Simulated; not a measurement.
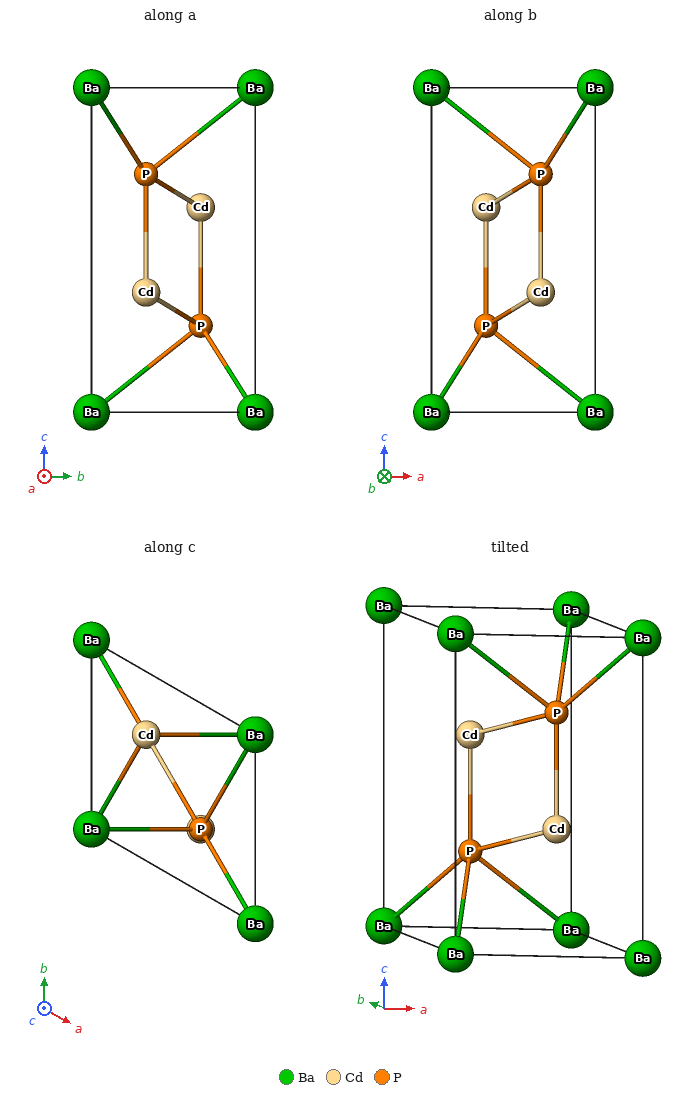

The image is a ball-and-stick drawing of a crystal, viewed along the a axis, along the b axis, along the c axis and slightly off an axis. The conventional unit cell is outlined; an atom on or near a face, edge or corner is repeated at each equivalent position.

Lattice parameters: a = 4.400 Å, b = 4.400 Å, c = 7.556 Å, α = 90.00°, β = 90.00°, γ = 120.00°. Put a along x and b in the xy plane.

### Reconstruct the structure as a POSCAR file, with free fractional coordinates to two decimals.

```
Ba Cd P
1.0
     4.400    0.000    0.000
    -2.200    3.811    0.000
     0.000    0.000    7.556
Ba Cd P
1 2 2
Direct
  0.00 0.00 0.00
  0.3333 0.6667 0.63
  0.6667 0.3333 0.37
  0.3333 0.6667 0.27
  0.6667 0.3333 0.73
```

It goes back to a structure type filled with these elements by a generator (whether the compound takes this form wasn't checked). The final geometry of a relaxation with DFT, r2SCAN+rVV10, plane waves, PAW is shown.

Cost: the r2SCAN+rVV10 relaxation behind this (5 atoms in its input) needed 36 s of wall time on 2 threads of AMD EPYC 7R13 (Zen 3), with a peak memory of 1 GiB. The host was shared, so the time is rough. The program was a development build.
